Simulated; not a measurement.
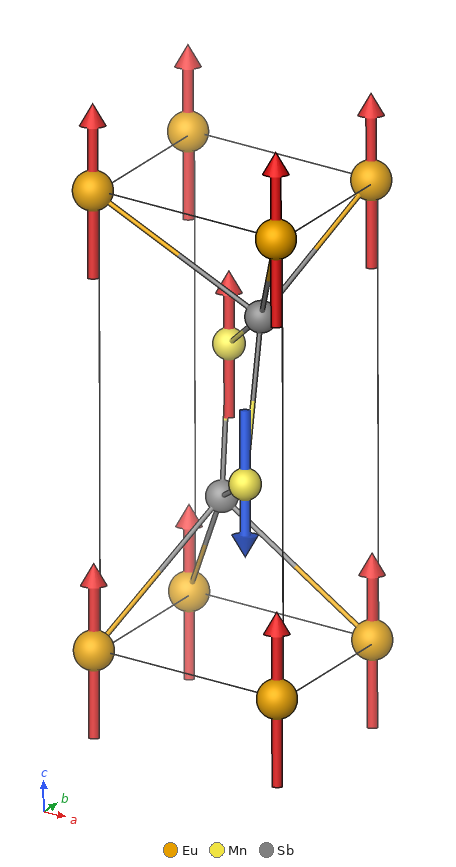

Shown here is a ball-and-stick view of the crystal, taken slightly off an axis. The edges of the cell (the run's own, in a reduced setting) are marked. Arrows are the site magnetic moments above 0.25 μB; longer means larger, in their computed directions (spin part only); red points roughly along the largest moment (counted as +), blue roughly against it and purple across it.

This is the state reached for EuMn$_{2}$Sb$_{2}$. Level of theory and settings: DFT, PAW plane waves, r2SCAN, spin-orbit, an energy cutoff of 500 eV, k-points about 0.32 Å⁻¹ apart, Gaussian smearing of 0.083 eV, spinor wavefunctions.

Describe the spin arrangement.

Answer. Ferrimagnetic (within this cell). Site moments: 1 Eu +6.5 μB, 1 Mn +3.9 μB and 1 Mn −4.0 μB. The net spin moment of the whole cell is 7.0 μB, including what lies between the atoms and on sites without an arrow.

Shown is a known structure type with the cell strained and the atoms shaken on purpose, as it stood before any relaxation. A calculation with the program used it as input.

At this level of theory the cell isn't at rest (force components up to 1.3 eV/Å), so its distances can differ from those at equilibrium, the more so the softer the solid, and its magnetic state may change on relaxation.

Run time: the run behind this (5 atoms in its input) needed 4.7 min on 2 threads (processor not recorded). The program was a development build.
